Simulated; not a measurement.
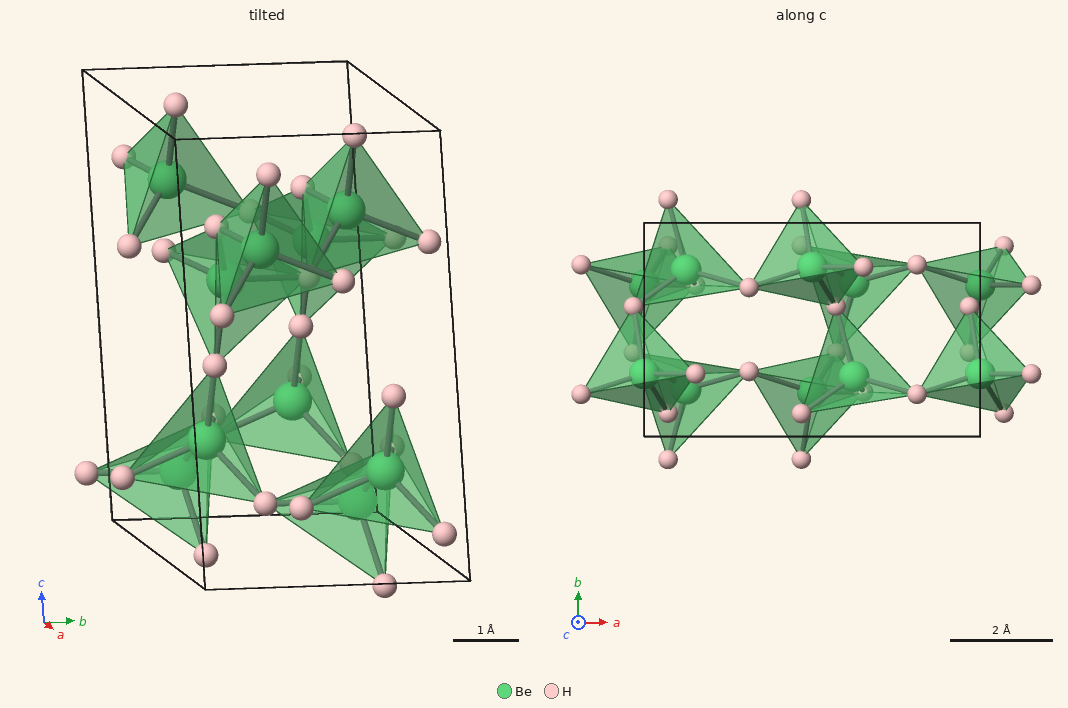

Structure drawing (polyhedral), viewed slightly off an axis and along the c axis. Thin lines show the conventional unit cell, with boundary atoms drawn in all their periodic places. Some neighbours outside the box are added.

BeH$_{2}$, space group Cc (No. 9), a = 6.989 Å, b = 4.209 Å, c = 7.105 Å, α = 90.00°, β = 108.68°, γ = 90.00°. The structure was taken from a structure type filled with these elements by a generator (whether the compound takes this form wasn't checked). Earlier steps of the study may have refined or changed the cell and positions. It was run through an electronic-structure code as a DFT input.

This one geometry was computed with an electronic-structure code (DFT, plane waves, PAW) at three levels of theory: r2SCAN, PBEsol and PBE.

**How does the band gap change with the level of theory?**

PBEsol: a gap of 4.94 eV, indirect; PBE: a gap of 5.19 eV, indirect; r2SCAN: a gap of 5.64 eV, indirect.

**Collect the results in a table.**

| level | cutoff (eV) | k-mesh of the run's cell | gap (eV) | pressure (GPa) |
| --- | --- | --- | --- | --- |
| r2SCAN | 500 | 6×6×4 | 5.64 | -0.8 |
| PBEsol | 420 | 6×6×4 | 4.94 | -0.7 |
| PBE | 420 | 6×6×4 | 5.19 | 0.0 |

Gaps are taken on the k-mesh, the band path or extra points of each run.

Wall-clock times with 12 atoms in the input: PBEsol single point, 77 s; PBE single point, 79 s; r2SCAN single point, 2.7 min. They ran on one thread of Arm Neoverse V1. Launch command: `dft run input.yaml --threads 1 --pin off --max-ram 2560MiB --backend cpu --events-out ev --progress --plain --runs-dir out`. Each time covers all that its run computed. The hosts were shared with other jobs. The program was a development build.
